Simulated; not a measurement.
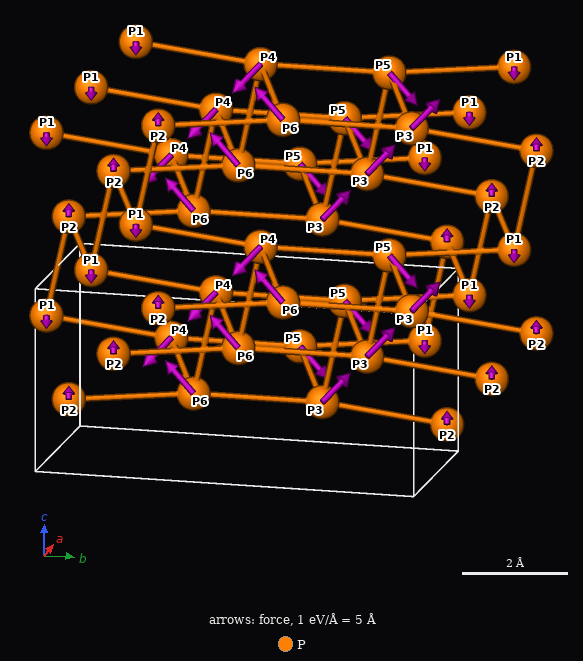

Starting geometry of crystalline P (a generated structure, set up in Pmma) (coarse preliminary run) with the computed forces as purple arrows. A ball-and-stick model of the cell of the calculation, repeated 3 × 1 × 2 with one cell outlined, seen from a free direction.

Method: DFT PBE, scalar-relativistic, plane waves, PAW.

Input file:
```yaml
crystal:
  lattice:
    - [3.4414189418, 0.0, 0.0]
    - [0.0, 7.444168056, 0.0]
    - [0.0, 0.0, 3.6073715555]
  atoms:
    - { symbol: P, position: [0.25, 0.0, 0.7914979815] }
    - { symbol: P, position: [0.75, 0.0, 0.2085020185] }
    - { symbol: P, position: [0.75, 0.6701491996, 0.2851962347] }
    - { symbol: P, position: [0.25, 0.3298508004, 0.7148037653] }
    - { symbol: P, position: [0.25, 0.6701491996, 0.7148037653] }
    - { symbol: P, position: [0.75, 0.3298508004, 0.2851962347] }
basis:
  ecutwfc: 420
kpoints:
  mp_grid: { grid: [6, 4, 6] }
hamiltonian:
  xc: pbe
scf:
  occupations: { method: gaussian, width: 0.1 }
  lower_state_search: "off"
output:
  forces: true
  stress: true
  eigenvalues: true
relax:
  adjacent_minimum: "off"
  f_tol: 0.04
  max_steps: 70
  cell: { stress_tol: 0.4 }
```

Launched with:
```bash
dft run input.yaml --threads 1 --pin off --max-ram 2560MiB --backend cpu --events-out ev --progress --plain --runs-dir out
```

Is this structure relaxed? If not, where do the atoms go?

It isn't relaxed: the largest force vector, on P atoms, is 0.17 eV/Å. The atoms end up moving mostly along the starting forces (cosine between the two patterns 0.96). The largest moves relative to the cell, 0.052 Å, are those of P3, P4, P5 and P6. P4 goes along [0 −1 −2]. The volume changes by +3.0 %, with a 3.441 → 3.431 Å (−0.3 %), b 7.444 → 7.592 Å (+2.0 %), c 3.607 → 3.655 Å (+1.3 %). Among the contacts that change: P3–P6 2.533 → 2.662 Å, P3–P5 2.316 → 2.281 Å, P1–P4 2.471 → 2.485 Å, P1–P2 2.286 → 2.292 Å. The space group stays Pmma (No. 51). Over 4 accepted moves (6 points after the start) the energy falls by 5.8 meV per atom. Largest force component: 0.12 eV/Å at the start, 0.002 eV/Å at the end. Pressure: 0.72 GPa at the start and −0.03 GPa at the end. The line search rejected the trial step at point 4 of the run, counted from 0. The SCF was repeated once at an unchanged geometry on a basis and grid sized afresh for the cell, which shifted the energy by 0.1 meV per atom at most. Cost: 77 s on 1 thread of Intel(R) Xeon(R) Processor @ 2.50GHz (Skylake/Cascade Lake) (shared host), peak memory 0.4 GiB.
